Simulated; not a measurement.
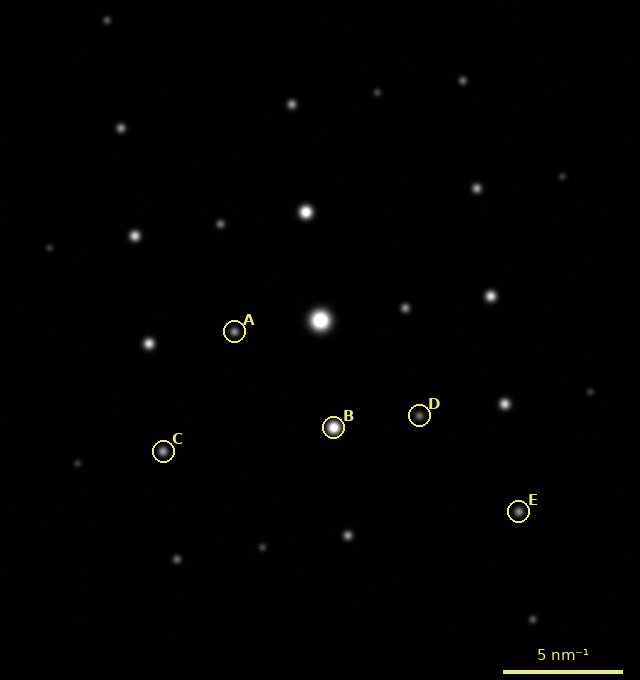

The pattern is a kinematic simulation for 100 kV electrons (no multiple scattering; isotropic B = 0.5 Å²). The zone axis points towards the electron source and the pattern is seen from the source side.

Crystal: SrO, space group P6_3/mmc (No. 194), a = 3.537 Å, c = 6.213 Å (hexagonal axes). Structure: the end point of a relaxation with DFT PBEsol, scalar-relativistic, plane waves, PAW; the starting structure was generated, so it need not be a known form of this composition.

Spot A is indexed 0 -1 1 and spot B 1 -1 -2.

Question: Index the other marked spots.

Answer: C = 2A + B = 1 -3 0 (d = 1.158 Å). D = −A + B = 1 0 -3 (d = 1.716 Å). E = −2A + 2B = 2 0 -6 (d = 0.858 Å).

Question: Which zone axis is this?

Answer: The cross product of A and B is parallel to [311]; every spot obeys hu + kv + lw = 0.

Question: What are the spacings of A and B and the angle between them?

Answer: d(A) = 2.747 Å, d(B) = 2.181 Å, and the angle is 89.5°.

Run time: the PBEsol cell relaxation behind this (4 atoms in its input) took 26 s of wall time on 4 threads (processor not recorded). The command was `dft run input.yaml --threads 4 --pin off --max-ram 4096MiB --backend cpu --events-out ev --progress --plain --runs-dir out`. The program was a development build.
